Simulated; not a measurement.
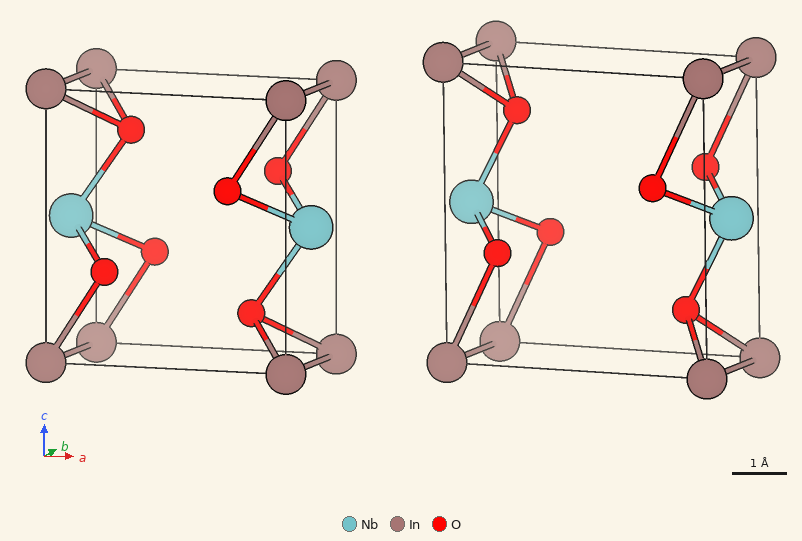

Two geometries of crystalline NbInO$_{4}$ (built on the CaPbI4-10 type type), drawn at one scale. One is the start of a relaxation, the other its converged end. A ball-and-stick model of the cell of the calculation, seen slightly off an axis.

Level of theory: DFT, PBEsol, plane waves, PAW. Set-up: plane-wave cutoff 420 eV; k-point mesh 4 × 8 × 4; occupations fermi dirac; smearing width 0.03 eV; no spin polarisation; cell and atoms relaxed; force threshold 0.01 eV/Å; at most 120 steps.

Q: Which geometry has the lower energy?

A: The right one is the relaxed one. The largest moves relative to the cell, 0.36 Å, are those of O atoms. Nb and In stay in place. The drawn cell changes as follows: a 4.763 → 5.162 Å (+8.4 %), b 2.977 → 3.123 Å (+4.9 %), c 5.199 → 5.699 Å (+9.6 %), β 90.2° → 91.8°; the volume changes by +24.6 %. Among the contacts that change: In–Nb 2.996 → 3.250 Å, In–O 2.118 → 2.347 Å, Nb–Nb 2.977 → 3.123 Å, In–In 2.977 → 3.123 Å. Bond angles that change, for instance: Nb–O–In 91.7° → 104.5°, Nb–O–Nb 92.5° → 101.8°, In–O–In 89.5° → 95.2°. The space group stays P2/m (No. 10). Over 20 accepted moves (27 points after the start) the energy falls by 1.581 eV per cell of the calculation. The largest force component goes from 2 to 0.00084 eV/Å. Pressure: 7.04 GPa at the start and 0.01 GPa at the end. At 7 points the geometry stayed and the basis and grid were re-selected for the new cell (energy shift of 98.5 meV per cell of the calculation at most each time).

The PBEsol relaxation behind this (6 atoms in its input) needed 3.7 min (wall time) on 2 threads of Intel Xeon at 2.5 GHz (Skylake/Cascade Lake), with a peak memory of 0.49 GiB. The command was `dft run input.yaml --threads 2 --pin off --max-ram 2211MiB --backend cpu --events-out ev --progress --plain --runs-dir out`. The host was shared with other jobs. The program was a development build.
